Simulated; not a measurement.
Structure (in its standard cell), the input geometry of an electronic-structure calculation (not necessarily at equilibrium); the starting structure was generated, so it need not be a known form of this composition:

```
CELL_PARAMETERS angstrom
3.41481 0.00000 0.00000
0.00000 3.41481 0.00000
0.00000 0.00000 3.41481
ATOMIC_POSITIONS crystal
Co 0.00000 0.00000 0.00000
Co 0.00000 0.50000 0.50000
Co 0.50000 0.00000 0.50000
Co 0.50000 0.50000 0.00000
```

Question: What does the kinematic electron diffraction pattern along [001] look like at 200 kV (B = 0.3 Å²)?

Answer: The spots form a square net with both shortest vectors at d = 1.71 Å, 90.0° apart. They are 2 0 0 and 0 2 0. The pattern has symmetry 4mm. The lattice centring (F) removes all reflections that break h + k = 2n, h + l = 2n.

Strongest reflections with d > 0.80 Å, one of each family (|F|² from tabulated Gaussian fits of the electron scattering factors, times a small damping for the curvature of the Ewald sphere):

| hkl | d (Å) | I (strongest = 100) |
| --- | --- | --- |
| 2 0 0 | 1.707 | 100 |
| 2 2 0 | 1.207 | 47 |
| 4 0 0 | 0.854 | 17 |

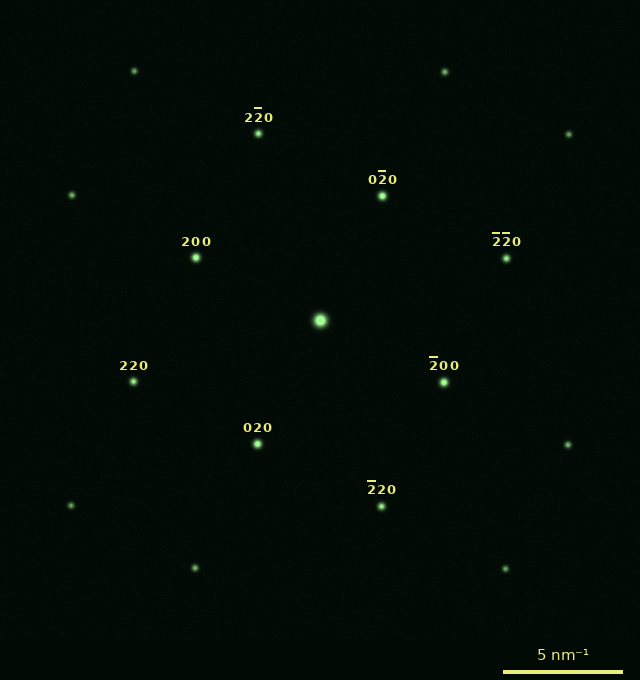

Calculated pattern, seen from the source side with [001] pointing towards the source.

Time and hardware: the calculation behind this took 15 s on one thread of Intel Xeon Platinum 8259CL (Skylake/Cascade Lake). The command was `dft run input.yaml --threads 1 --pin off --max-ram 3584MiB --backend cpu --events-out ev --progress --plain --runs-dir out`. The host was shared, so the time is rough. The program was a development build.
